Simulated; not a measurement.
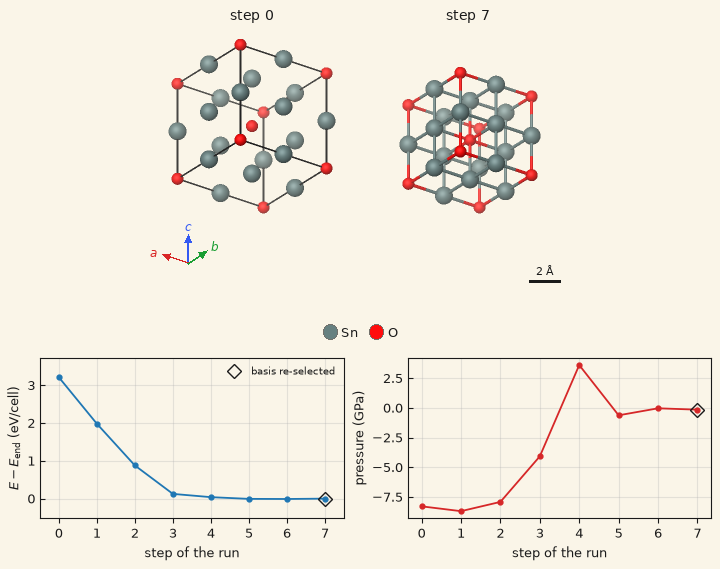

First and last geometry of a relaxation of a crystal of Sn3O (a generated structure, set up in Im-3m) (coarse preliminary run), with the history of the run. A ball-and-stick model of the conventional cell (2 times the calculation's cell), seen from a free direction. Lengths and directions refer to the drawn axes.

The calculation used DFT PBE, scalar-relativistic, plane waves, PAW. Settings: plane-wave cutoff 420 eV; k-point mesh 4 × 4 × 4; occupations gaussian; smearing width 0.1 eV; no spin polarisation; cell and atoms relaxed; force threshold 0.04 eV/Å; at most 70 steps.

Question: What do the curves and the structures tell?

Answer: It converged. After 6 accepted moves (7 points after the start) the energy has fallen by 3.213 eV per cell of the calculation. All forces vanish by symmetry, so only the cell relaxes. Pressure: −8.29 GPa at the start and −0.15 GPa at the end. At 1 point the geometry stayed and the basis and grid were re-selected for the new cell (energy shift of 9.6 meV per cell of the calculation at most each time). No atom moves by more than 0.005 Å relative to the cell. Cell: a = b = c 6.898 → 5.708 Å (−17.3 %). Volume −43.3 %. Among the contacts that change: O–Sn 3.449 → 2.854 Å, Sn–Sn 3.449 → 2.854 Å. New near contacts form: Sn–Sn (3.45 → 2.85 Å). The space group stays Im-3m (No. 229).

```csv
step,"E − E(0), meV/atom","pressure, GPa","volume, Å³/atom",note
0,0.00,-8.29,41.028,
1,-307.40,-8.69,35.315,
2,-583.63,-7.91,30.159,
3,-771.81,-4.08,25.531,
4,-793.41,3.61,21.969,
5,-804.76,-0.62,23.509,
6,-805.54,-0.03,23.245,
7,-803.13,-0.15,23.245,"same geometry, new basis"
```

Timing: the PBE cell relaxation behind this (4 atoms in its input) needed 17 s (wall time) on one thread of Arm Neoverse V2, with a peak memory of 0.38 GiB. Launch command: `dft run input.yaml --threads 1 --pin off --max-ram 2048MiB --backend cpu --events-out ev --progress --plain --runs-dir out`. The host was shared with other jobs. The program was a development build.
